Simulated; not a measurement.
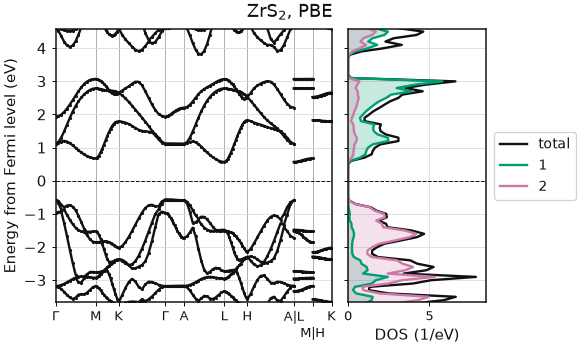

Band structure and density of states. Energies are counted from the Fermi level. The partial curves are projected on Löwdin-orthogonalised atomic shells.

System: ZrS$_{2}$, space group P-3m1, 3 atoms in the cell, CdI2 type.

Method: DFT PBE, scalar-relativistic, plane waves, PAW, no spin polarisation, 10×10×6 k mesh, 420 eV cutoff.

Question: Assign each number in the legend. The candidates: S, Zr.

Answer: 1 is Zr; 2 is S.

Question: What does the band structure say about the gap?

Answer: The material is gapped. The gap along this path is 1.13 eV and indirect, from the valence-band top at Γ to the conduction-band bottom at L; the smallest direct gap is 1.69 eV, at Γ.

A run of the PBE single point behind this (3 atoms in its input) needed 20 s of wall time on 2 threads of Arm Neoverse V2, with a peak memory of 0.48 GiB. The host was shared, and the program was a development build.
